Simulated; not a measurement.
**linear Ni chain: how converged is the conductance?**

Aim: which of lead length, box width, cutoff and smearing moves the conductance, and what does each cost?

Method: DFT PBE, plane waves, PAW; relaxation of a chain's period, in the first sound run; inputs show where later runs differ.

## 1. Starting point

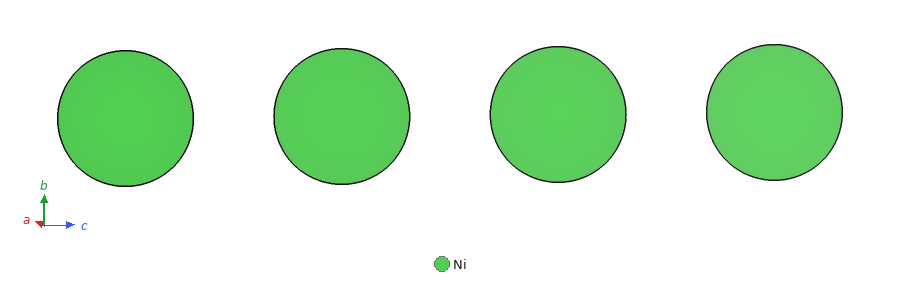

The starting structure, seen from the side, with the c axis across the page (nickel green). 1×1×3 cells are drawn. Some periodic images of atoms are drawn too.

The cell holds 1 atom: 1 Ni. Its edges and angles: a = 7.500 Å, b = 7.500 Å, c = 2.306 Å, α = 90.0°, β = 90.0°, γ = 90.0°. Vacuum lies along a and b. The structure's axis is c.

## 2. The relaxed wire

Band widths follow the bond lengths, so the chain is relaxed first. The atoms and the third cell vector are free; the box across stays fixed as vacuum. Moments are seeded so that a magnetic state can form if it lies lower. A Fermi-Dirac smearing is set since the result may be a metal. The pressure printed is a third of the stress's trace over the whole box, vacuum included; only the stress along the axis is relaxed.

Input file input.yaml:

```yaml
crystal:
  lattice:
    - [7.5, 0.0, 0.0]
    - [0.0, 7.5, 0.0]
    - [0.0, 0.0, 2.3064]
  atoms:
    - { symbol: Ni, position: [0.5, 0.5, 0.0], spin: 1.0 }
magnetization:
  spin_polarized: true
kpoints:
  mp_grid: { grid: [1, 1, 35] }
scf:
  occupations: { method: fermi_dirac, width: 0.05 }
hamiltonian:
  xc: pbe
relax:
  cell: { fix: [a, b, alpha, beta, gamma] }
  max_steps: 60
```

Run with:

```sh
dft run input.yaml --threads 4 --pin off --max-ram 8192MiB --backend cpu --events-out ev --progress --plain --runs-dir out
```

Numbers of over 12 decimals in the logs are rounded to 6 here.

Output:

```text
Engine: dft, x86_64-unknown-linux-gnu
Pseudopotentials: kind: paw
Pseudopotential: Ni, paw, valence charge 18, recommended cutoff 420 eV (normal), Ni.paw
Functional definition: PBE
  parameter kappa = 0.804
  parameter beta = 0.066725
  exchange = pbe_x(kappa = kappa, mu = beta*pi^2/3)
  correlation = pbe_c(beta = beta)
Crystal: 1 atoms, lattice volume = 129.735 Å³
Basis set: ecut = 420 eV, 2527 PW (Γ), exchange–correlation on 108×108×32 points (8 copies of the dense FFT grid, shifted against one another)
Bands: 14, of which v1, the nominal top of the filled ones, is band 9 counted from 1 (8 counted from 0)
Symmetry: 16 space group operations
Space group: P4/mmm (ITA 123), of the structure as read, at distance tolerance 5.1e-5 Å
Magnetic group: BNS 123.339 (UNI 999), of the structure as read, at distance tolerance 5.1e-5 Å
k-points: 18 of 35
Non-local potential: Ni, projectors of the file, l = 0: 3, l = 1: 2, l = 2: 3, l = 3: 1
PAW form: soft (Blöchl's): semilocal exchange-correlation on the pseudo side does not see the compensation charge
PAW one-centre angular grid: Ni, 590 points (default); XC on 64 Gauss nodes
Initial density: superposition of atomic densities (neutral atoms: chi_scale 0, normalization atom)
Starting moments: Σ|m| = 1 μB on 1 of 1 site
Initial wavefunctions: pseudopotential atomic-orbital guess
Functional: x = pbe(κ = 0.804, μ = 0.219515), c = pbe(β = 0.066725)
SCF iter   1: F=—  HF=-5835.688371 eV  |F-HF|=—  |Δ(HF+E_count)|=         —  Δρ=3.26e-2 (↑3.26e-2 ↓1.11e-2)  dr2=1.77e0  dr2_m=1.90e-1  M=1.238 μB ∫|m|=1.242 μB  β_m=0.30  ethr=3.10e-3  ⟨swp⟩=5.3  Hψ=2947  notcnv=0
Mixer restart at iter 1: flushing history
preconditioner: auto → LDOS  [metal: Δε(μ)=0.020 eV  Ē_g=6.635 eV  σ=0.050 eV  W_gap=0.10  n_scr=20 (ndim 8)  ℏωp=10.3 eV  f_vac=0.709  D(μ)=5.74/eV (n_scr^D=38)]
spin=Collinear: LDOS preconditioning applied to the charge; magnetization (m = ρ↑ − ρ↓) channel mixes plain (no charge-response kernel on spin).
SCF iter   2: F=—  HF=-5836.140544 eV  |F-HF|=—  |Δ(HF+E_count)|=   4.52e-1  Δρ=1.87e-2 (↑1.87e-2 ↓7.13e-3)  dr2=4.54e-1  dr2_m=1.37e-1  M=1.289 μB ∫|m|=1.296 μB  β_m=0.49  ethr=3.10e-3  ⟨swp⟩=2.3  Hψ=1143  notcnv=0  defer=8
SCF iter   3: F=—  HF=-5836.739191 eV  |F-HF|=—  |Δ(HF+E_count)|=   5.99e-1  Δρ=4.94e-3 (↑4.94e-3 ↓4.02e-3)  dr2=8.00e-2  dr2_m=4.51e-3  M=1.225 μB ∫|m|=1.256 μB  β_m=0.57  ethr=2.52e-3  ⟨swp⟩=2.9  Hψ=955  notcnv=0  defer=8
SCF iter   4: F=—  HF=-5836.880120 eV  |F-HF|=—  |Δ(HF+E_count)|=         —  Δρ=3.13e-3 (↑1.47e-3 ↓3.13e-3)  dr2=3.61e-3  dr2_m=5.74e-3  M=1.199 μB ∫|m|=1.233 μB  β_m=0.57  ethr=4.44e-4  ⟨swp⟩=2.7  Hψ=1026  notcnv=0  defer=8
Mixer restart at iter 4: flushing history
SCF iter   5: F=—  HF=-5836.892268 eV  |F-HF|=—  |Δ(HF+E_count)|=   1.21e-2  Δρ=1.80e-3 (↑1.15e-3 ↓1.80e-3)  dr2=7.09e-4  dr2_m=2.21e-3  M=1.196 μB ∫|m|=1.228 μB  β_m=0.79  ethr=2.01e-5  ⟨swp⟩=2.0  Hψ=947  notcnv=0  defer=8
SCF iter   6: F=—  HF=-5836.898437 eV  |F-HF|=—  |Δ(HF+E_count)|=   6.17e-3  Δρ=1.75e-3 (↑3.81e-4 ↓1.75e-3)  dr2=2.27e-3  dr2_m=7.51e-4  M=1.180 μB ∫|m|=1.210 μB  β_m=0.83  ethr=3.94e-6  ⟨swp⟩=2.0  Hψ=1027  notcnv=0  defer=10
SCF iter   7: F=—  HF=-5836.898624 eV  |F-HF|=—  |Δ(HF+E_count)|=   1.86e-4  Δρ=1.35e-3 (↑7.71e-5 ↓1.35e-3)  dr2=2.94e-4  dr2_m=5.58e-4  M=1.183 μB ∫|m|=1.212 μB  β_m=0.68  ethr=3.94e-6  ⟨swp⟩=2.1  Hψ=945  notcnv=0  defer=10
SCF iter   8: F=-5836.903317 eV  HF=-5836.901742 eV  |F-HF|=1.58e-3  |Δ(HF+E_count)|=   3.12e-3  Δρ=2.24e-3 (↑1.26e-4 ↓2.24e-3)  dr2=7.57e-4  dr2_m=1.55e-3  M=1.185 μB ∫|m|=1.214 μB  β_m=0.35  ethr=1.63e-6  ⟨swp⟩=2.0  Hψ=934  notcnv=0  defer=10
SCF iter   9: F=-5836.906213 eV  HF=-5836.905033 eV  |F-HF|=1.18e-3  |Δ(HF+E_count)|=   3.29e-3  Δρ=1.93e-3 (↑6.21e-5 ↓1.93e-3)  dr2=5.96e-4  dr2_m=1.16e-3  M=1.187 μB ∫|m|=1.218 μB  β_m=0.96  ethr=1.63e-6  ⟨swp⟩=2.0  Hψ=900  notcnv=0  defer=10
SCF iter  10: F=-5836.899981 eV  HF=-5836.899146 eV  |F-HF|=8.35e-4  |Δ(HF+E_count)|=   5.89e-3  Δρ=1.64e-3 (↑8.97e-5 ↓1.64e-3)  dr2=4.29e-4  dr2_m=8.05e-4  M=1.184 μB ∫|m|=1.213 μB  β_m=0.96  ethr=1.63e-6  ⟨swp⟩=2.0  Hψ=1078  notcnv=0  defer=10  recentre
SCF iter  11: F=-5836.907559 eV  HF=-5836.907538 eV  |F-HF|=2.12e-5  |Δ(HF+E_count)|=   8.39e-3  Δρ=3.52e-4 (↑3.79e-5 ↓3.52e-4)  dr2=3.39e-5  dr2_m=3.58e-5  M=1.192 μB ∫|m|=1.225 μB  β_m=0.97  ethr=1.63e-6  ⟨swp⟩=2.4  Hψ=1048  notcnv=0  defer=10
SCF iter  12: F=-5836.907084 eV  HF=-5836.906352 eV  |F-HF|=7.32e-4  |Δ(HF+E_count)|=   1.19e-3  Δρ=1.56e-3 (↑9.65e-6 ↓1.56e-3)  dr2=3.76e-4  dr2_m=7.25e-4  M=1.189 μB ∫|m|=1.221 μB  β_m=0.97  ethr=1.88e-7  ⟨swp⟩=2.5  Hψ=1219  notcnv=0  defer=10  recentre
SCF iter  13: F=-5836.905408 eV  HF=-5836.899142 eV  |F-HF|=6.27e-3  |Δ(HF+E_count)|=   7.21e-3  Δρ=4.54e-3 (↑4.10e-5 ↓4.54e-3)  dr2=3.18e-3  dr2_m=6.16e-3  M=1.196 μB ∫|m|=1.233 μB  β_m=0.97  ethr=1.88e-7  ⟨swp⟩=3.1  Hψ=1264  notcnv=0  defer=10  recentre
SCF iter  14: F=-5836.907573 eV  HF=-5836.907566 eV  |F-HF|=6.85e-6  |Δ(HF+E_count)|=   8.42e-3  Δρ=1.99e-4 (↑6.13e-6 ↓1.99e-4)  dr2=5.99e-6  dr2_m=1.19e-5  M=1.191 μB ∫|m|=1.224 μB  β_m=0.76  ethr=1.88e-7  ⟨swp⟩=3.0  Hψ=1457  notcnv=0  defer=10
SCF iter  15: F=-5836.907576 eV  HF=-5836.907575 eV  |F-HF|=9.79e-7  |Δ(HF+E_count)|=   8.83e-6  Δρ=5.82e-5 (↑1.71e-6 ↓5.82e-5)  dr2=6.05e-7  dr2_m=1.04e-6  M=1.192 μB ∫|m|=1.224 μB  β_m=0.87  ethr=3.33e-8  ⟨swp⟩=2.7  Hψ=831  notcnv=0  defer=10
SCF iter  16: F=-5836.907576 eV  HF=-5836.907576 eV  |F-HF|=1.38e-7  |Δ(HF+E_count)|=   9.61e-7  Δρ=2.28e-5 (↑1.29e-6 ↓2.28e-5)  dr2=9.29e-8  dr2_m=1.53e-7  M=1.192 μB ∫|m|=1.224 μB  β_m=0.94  ethr=3.36e-9  ⟨swp⟩=1.8  Hψ=547  notcnv=0  defer=10
SCF iter  17: F=-5836.907576 eV  HF=-5836.907576 eV  |F-HF|=1.64e-8  |Δ(HF+E_count)|=   1.89e-7  Δρ=7.66e-6 (↑8.07e-7 ↓7.66e-6)  dr2=1.13e-8  dr2_m=1.75e-8  M=1.192 μB ∫|m|=1.224 μB  β_m=0.74  ethr=5.16e-10  ⟨swp⟩=2.8  Hψ=860  notcnv=0  defer=10
SCF iter  18: F=-5836.907576 eV  HF=-5836.907576 eV  |F-HF|=2.38e-9  |Δ(HF+E_count)|=   3.05e-8  Δρ=4.82e-6 (↑3.28e-7 ↓4.82e-6)  dr2=5.20e-9  dr2_m=7.24e-9  M=1.192 μB ∫|m|=1.224 μB  ethr=6.29e-11  ⟨swp⟩=1.7  Hψ=1616  notcnv=0
at 2 of the mixer's solves, the last at iteration 8, it left a direction of its history that read negative out of its fit and stepped the other way along it
SCF 1 converged in 18 iterations: F = -5836.907576 eV  dr2 = 5.20e-9
  greatest PAW one-centre occupation: 1.002 electrons in one spin orbital (limit 2), on the Ni atom at site 0 (counted from 0), in its partial waves of l = 1
[...]
SCF iter   6: F=—  HF=-5836.955575 eV  |F-HF|=—  |Δ(HF+E_count)|=   1.53e-5  Δρ=1.22e-4 (↑4.17e-5 ↓1.22e-4)  dr2=1.73e-5  dr2_m=2.67e-6  M=1.141 μB ∫|m|=1.182 μB  β_m=0.80  ethr=7.06e-8  ⟨swp⟩=2.1  Hψ=649  notcnv=0
SCF iter   7: F=—  HF=-5836.955578 eV  |F-HF|=—  |Δ(HF+E_count)|=   2.39e-6  Δρ=3.24e-5 (↑1.02e-5 ↓3.24e-5)  dr2=9.96e-7  dr2_m=2.20e-7  M=1.140 μB ∫|m|=1.182 μB  β_m=0.80  ethr=7.06e-8  ⟨swp⟩=2.1  Hψ=690  notcnv=0
SCF iter   8: F=—  HF=-5836.955578 eV  |F-HF|=—  |Δ(HF+E_count)|=   2.48e-7  Δρ=4.76e-6 (↑2.41e-6 ↓4.76e-6)  dr2=8.13e-9  dr2_m=8.56e-9  M=1.140 μB ∫|m|=1.182 μB  β_m=0.90  ethr=5.53e-9  ⟨swp⟩=2.9  Hψ=983  notcnv=0
SCF iter   9: F=-5836.955578 eV  HF=-5836.955578 eV  |F-HF|=9.85e-10  |Δ(HF+E_count)|=   9.88e-9  Δρ=1.31e-6 (↑3.60e-7 ↓1.31e-6)  dr2=1.59e-9  dr2_m=5.35e-10  M=1.140 μB ∫|m|=1.182 μB  ethr=4.52e-11  ⟨swp⟩=2.8  Hψ=1894  notcnv=0
SCF 3 converged in 9 iterations: F = -5836.955578 eV  dr2 = 1.59e-9
relax step   3: F+E_penalty+E_count = -5836.95557788 eV  Δ(F+E_penalty+E_count) = -2.090e-2 eV  max|allowed force component| = 0.000e0 eV/Å  Δτ_max = 0.0000 Å  P = +0.158 GPa  Ω = 120.984 Å³  energy of the carried Pulay correction = +4.844e-4 eV  fix = [a, b, alpha, beta, gamma]  reactions: a -0.119, b -0.119 GPa  (9 SCF iters, dr2 threshold 1.00e-7 eV, accepted)
[...]
relax step   4: F+E_penalty+E_count = -5836.95913545 eV  Δ(F+E_penalty+E_count) = -3.558e-3 eV  max|allowed force component| = 0.000e0 eV/Å  Δτ_max = 0.0000 Å  P = -0.072 GPa  Ω = 122.615 Å³  energy of the carried Pulay correction = +3.928e-4 eV  fix = [a, b, alpha, beta, gamma]  reactions: a -0.119, b -0.119 GPa  (8 SCF iters, dr2 threshold 1.00e-7 eV, accepted)
Basis set: ecut = 420 eV, 2431 PW (Γ), exchange–correlation on 108×108×30 points (8 copies of the dense FFT grid, shifted against one another)
Initial wavefunctions: pseudopotential atomic-orbital guess (no wavefunctions were taken with the density)
iter 1 solved again at ethr=1.67e-7 eV; its pass at ethr=3.10e-3 eV (dr2=3.01e-5 eV) is discarded
SCF iter   1: F=—  HF=-5836.958608 eV  |F-HF|=—  |Δ(HF+E_count)|=         —  Δρ=1.02e-4 (↑3.48e-5 ↓1.02e-4)  dr2=1.23e-5  dr2_m=1.92e-6  M=1.158 μB ∫|m|=1.195 μB  β_m=0.65  ethr=1.67e-7  ⟨swp⟩=3.0  Hψ=4265  notcnv=0
preconditioner: auto → LDOS  [metal: Δε(μ)=0.048 eV  Ē_g=6.867 eV  σ=0.050 eV  W_gap=0.24  n_scr=8 (ndim 8)  ℏωp=10.6 eV  f_vac=0.740  D(μ)=2.55/eV (n_scr^D=20)]
spin=Collinear: LDOS preconditioning applied to the charge; magnetization (m = ρ↑ − ρ↓) channel mixes plain (no charge-response kernel on spin).
SCF iter   2: F=—  HF=-5836.958607 eV  |F-HF|=—  |Δ(HF+E_count)|=   1.39e-6  Δρ=5.09e-5 (↑5.09e-5 ↓4.53e-5)  dr2=8.20e-6  dr2_m=1.60e-8  M=1.157 μB ∫|m|=1.194 μB  β_m=0.57  ethr=6.83e-8  ⟨swp⟩=2.1  Hψ=805  notcnv=0
SCF iter   3: F=—  HF=-5836.958605 eV  |F-HF|=—  |Δ(HF+E_count)|=   2.05e-6  Δρ=3.28e-5 (↑1.74e-5 ↓3.28e-5)  dr2=5.35e-7  dr2_m=5.37e-7  M=1.157 μB ∫|m|=1.194 μB  β_m=0.57  ethr=4.55e-8  ⟨swp⟩=2.3  Hψ=656  notcnv=0
SCF iter   4: F=—  HF=-5836.958606 eV  |F-HF|=—  |Δ(HF+E_count)|=   7.75e-7  Δρ=2.31e-5 (↑2.31e-5 ↓7.48e-6)  dr2=7.64e-7  dr2_m=1.06e-7  M=1.157 μB ∫|m|=1.194 μB  β_m=0.60  ethr=2.97e-9  ⟨swp⟩=2.0  Hψ=899  notcnv=0
SCF iter   5: F=—  HF=-5836.958606 eV  |F-HF|=—  |Δ(HF+E_count)|=   5.07e-7  Δρ=1.19e-5 (↑1.19e-5 ↓4.55e-6)  dr2=2.09e-7  dr2_m=3.01e-8  M=1.157 μB ∫|m|=1.194 μB  β_m=0.80  ethr=2.97e-9  ⟨swp⟩=1.7  Hψ=584  notcnv=0
SCF iter   6: F=—  HF=-5836.958606 eV  |F-HF|=—  |Δ(HF+E_count)|=   1.35e-8  Δρ=3.72e-6 (↑3.72e-6 ↓1.46e-6)  dr2=2.29e-8  dr2_m=2.17e-9  M=1.157 μB ∫|m|=1.194 μB  β_m=0.58  ethr=1.16e-9  ⟨swp⟩=1.6  Hψ=547  notcnv=0
SCF iter   7: F=—  HF=-5836.958606 eV  |F-HF|=—  |Δ(HF+E_count)|=   2.01e-8  Δρ=5.19e-7 (↑3.41e-7 ↓5.19e-7)  dr2=4.08e-10  dr2_m=6.31e-11  M=1.157 μB ∫|m|=1.194 μB  β_m=0.79  ethr=1.27e-10  ⟨swp⟩=2.1  Hψ=625  notcnv=0
SCF iter   8: F=—  HF=-5836.958606 eV  |F-HF|=—  |Δ(HF+E_count)|=   1.61e-8  Δρ=2.02e-7 (↑2.02e-7 ↓1.38e-7)  dr2=6.15e-11  dr2_m=8.21e-12  M=1.157 μB ∫|m|=1.194 μB  β_m=0.70  ethr=2.27e-12  ⟨swp⟩=2.1  Hψ=701  notcnv=0
SCF iter   9: F=—  HF=-5836.958606 eV  |F-HF|=—  |Δ(HF+E_count)|=  5.46e-12  Δρ=1.09e-7 (↑2.28e-8 ↓1.09e-7)  dr2=2.49e-12  dr2_m=4.06e-12  M=1.157 μB ∫|m|=1.194 μB  β_m=0.77  ethr=1.00e-12  ⟨swp⟩=1.6  Hψ=525  notcnv=0
SCF iter  10: F=—  HF=-5836.958606 eV  |F-HF|=—  |Δ(HF+E_count)|=  1.46e-11  Δρ=5.78e-8 (↑1.97e-8 ↓5.78e-8)  dr2=6.33e-13  dr2_m=1.36e-12  M=1.157 μB ∫|m|=1.194 μB  β_m=0.89  ethr=1.00e-12  ⟨swp⟩=1.2  Hψ=511  notcnv=0
SCF iter  11: F=-5836.958606 eV  HF=-5836.958606 eV  |F-HF|=8.19e-12  |Δ(HF+E_count)|=  7.28e-12  Δρ=1.06e-7 (↑1.62e-8 ↓1.06e-7)  dr2=7.51e-12  dr2_m=3.20e-12  M=1.157 μB ∫|m|=1.194 μB  ethr=1.00e-12  ⟨swp⟩=3.6  Hψ=1842  notcnv=0
SCF 5 converged in 11 iterations: F = -5836.958606 eV  dr2 = 7.51e-12
relax step   5: F+E_penalty+E_count = -5836.95860603 eV  Δ(F+E_penalty+E_count) = +5.294e-4 eV  max|allowed force component| = 0.000e0 eV/Å  Δτ_max = 0.0000 Å  P = -0.070 GPa  Ω = 122.615 Å³  fix = [a, b, alpha, beta, gamma]  reactions: a -0.117, b -0.117 GPa  stress off target by 2.52e-2 GPa on what of the cell is left free  SCF on the basis re-selected at this cell (its energy is not comparable with the rows above)  (11 SCF iters)
basis re-selected at this cell: Δ(F+E_penalty+E_count) = +5.294e-4 eV, ΔP = +0.002 GPa vs the last step (what re-selecting the basis moved, of the pressure what is left beyond the Pulay correction that the steps carried, after the strain that the cell walked since its last selection, with what the two solves' SCF thresholds leave and, on support functions, any second-order correction that the steps lacked; it is no measure of the basis error at this ecutwfc). The dense FFT grid was sized anew with the basis: this SCF ran on 54×54×15 points, the steps before it on 54×54×16, so part of this shift can come from that change (see relax.cell in the input reference). [rest of the remark cut]
SCF converged after 11 iterations
Magnetization: 1.1566 μB (9.5783 up, 8.4217 down)
Absolute magnetization: 1.1937 μB (∫|ρ↑−ρ↓|, with the PAW one-centre terms)
Spin contamination: 0.0077 ħ² per cell (⟨S²⟩ above its minimum at these occupations)
Per-site moments (μB) at R_I (Å): [(1.111399, 0.899180)]
Free energy (F): -5836.958606 eV
Harris-Foulkes:  -5836.958606 eV  (|F-HF|=8.19e-12)
Internal energy: -5836.936977 eV  (E = F + TS)
E sigma→0 (E₀):  -5836.947791 eV
Entropy (-TS):   -0.021629 eV (-21.629 meV/atom)
Fermi energy:    -2.877176 eV
--- Per-component energies (eV) ---
  E_band       = -649.893658
  E_kinetic    = 280.133497
  E_local      = -8338.552785  (includes V_loc(G=0)·N_el)
  E_nonlocal   = 644.447615
  E_hartree    = 3702.675958
  E_xc         = -80.639744
  E_vxc        = -103.546107  (∫ρ·V_xc dr)
  E_paw        = -1636.616102  (= ΣΔE_a)
  E_vpaw       = -537.728598  (= ΣTr[D̂ρ^β])
  E_aug_tail   = 0.000532  (compensation charges beyond the density's cutoff)
  E_ewald      = -408.385948
  E_smearing   = -0.021629  (= −TS)
  E_closure    = 0.000000  (closes the sum)
  Σ components = -5836.958606   (vs F -5836.958606, Δ=0.00e0)
--- Forces (eV/Å), atoms counted from 1 ---
  atom   1  Ni     0.00000000     0.00000000     0.00000000
  max |Σ_I F_I| component: 1.77e-28 eV/Å
--- Stress (GPa, compression-positive) ---
       -0.117445       0.000000       0.000000
        0.000000      -0.117445       0.000000
        0.000000       0.000000       0.025201
  P = ⅓ Tr σ = -0.0699 GPa (-0.699 kbar)
--- Relaxed structure (4 steps of the walk, 4 accepted, 1 SCFs on fresh bases) ---
  F+E_penalty+E_count = -5836.95860603 eV   max|allowed force component| = 0.000e0 eV/Å   (the final SCF, on the basis selected at the relaxed cell)
  cell:  # Å, volume = 122.6154 Å³
    - [7.5, 0.0, 0.0]
    - [0.0, 7.5, 0.0]
    - [0.0, 0.0, 2.179829]
  atoms:
    - { symbol: Ni, position: [0.5, 0.5, 0.0] }
```

Run time: 7.1 s. Hardware: 4 threads of Intel Xeon Platinum 8559C (Emerald Rapids), shared host; peak memory 0.48 GiB; 21 s of CPU time.

The steps of the relaxation:

```tsv
step	energy less that of the first step (eV)	largest force component (eV/Å)	pressure (GPa)	volume (Å³)
1	0.0000	0.0000	-0.78	129.73
2	-0.0271	0.0000	-0.60	127.39
3	-0.0480	0.0000	0.16	120.98
4	-0.0516	0.0000	-0.07	122.62
5*	-0.0510	0.0000	-0.07	122.62
```

Relaxation steps marked * repeat the geometry before them on a plane-wave basis chosen anew for their cell, so energy and pressure can jump there.

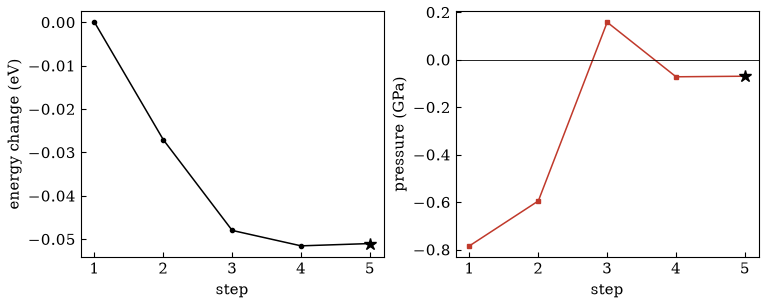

Energy and pressure along the relaxation. Stars mark steps on a basis chosen anew.

```tsv
cell as run	before	after	change
c (Å)	2.306	2.180	-5.5 %
```

Final coordinates:

```xyz
1
Lattice="7.5000 0.0000 0.0000 0.0000 7.5000 0.0000 0.0000 0.0000 2.1798" Properties=species:S:1:pos:R:3
Ni    3.7500    3.7500    0.0000
```

Numbers from this step:

| Quantity | Value |
| --- | --- |
| energy at zero smearing | -5836.9478 eV |
| total moment | 1.157 μB |
| absolute moment | 1.194 μB |
| cell length along the wire | 2.180 Å |

Site moment by atom:

```tsv
atom	site moment (μB)
Ni1	1.11
```

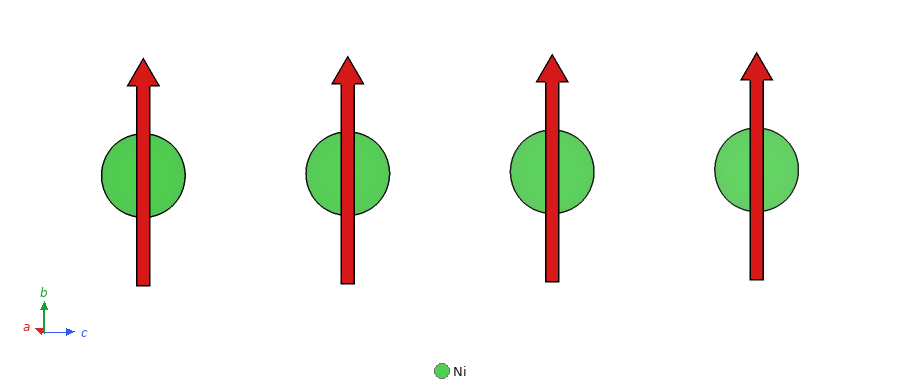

Site moment as arrows, the longest 1.11 μB. Up and down stand for the sign. Arrows give size and sign along the axis of quantisation, drawn up and down the page. 1×1×3 cells are drawn. Some periodic images of atoms are drawn too.

The cell's length comes to 2.180 Å with an absolute moment of 1.19 μB a cell.

(Continued in part 2 of 4.)

[Logs are printed without paths, hosts, clocks, repeated set-up lines and the standing remarks that a program may print on its own settings, such as how far it seeks lower states.]

[Hosts, paths, dates, database ids (printed as entryN), source tags and the programs' standing remarks are cut or masked in the printed files.]
